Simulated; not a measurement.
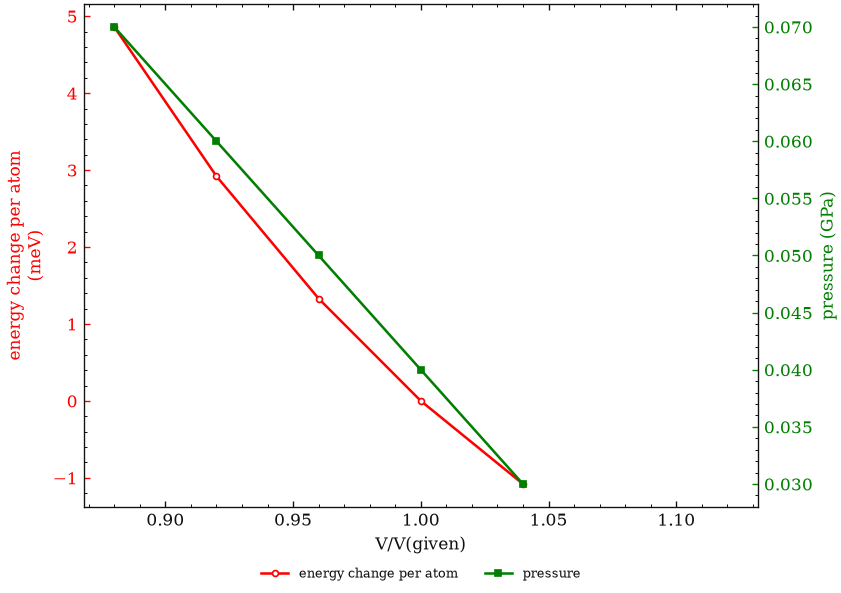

The figure shows the energy change per atom and pressure against V/V(given) for Hg, space group Pm-3m (No. 221).

Cell as given: a = 4.903 Å, b = 4.903 Å, c = 4.903 Å, α = 90.00°, β = 90.00°, γ = 90.00°; 1 atom.

Computed with an electronic-structure code: plane-wave DFT, scalar-relativistic PAW made under PBE with cores redone for the functional, no dispersion; the given relaxed cell is scaled uniformly, energy at zero smearing counts from the unscaled cell, pressure at the given Fermi-Dirac smearing is positive in compression. Level: revPBE, no spin polarisation.

| setting | value |
| --- | --- |
| wave cutoff | 420 eV |
| smearing width | 0.1 eV |
| k mesh | 7×7×7 |

V(given) is 117.86 Å³/atom.

The points at V/V(given) 1.08 and 1.12 are left out of the plot. What values does the calculation give there?

| V/V(given) | energy change per atom (meV) | pressure (GPa) |
| --- | --- | --- |
| 1.08 | −1.97 | 0.03 |
| 1.12 | −2.68 | 0.02 |

Keep in mind: the volumes run don't bracket the minimum of the energy, so any equilibrium value is extrapolated.

Run times: 7 timed runs behind this (revPBE equation of state) needed 0.7 to 1.3 s of wall time each (median 0.88 s), on 2 threads of Arm Neoverse V2. The hosts were shared with other jobs. The program was a development build.
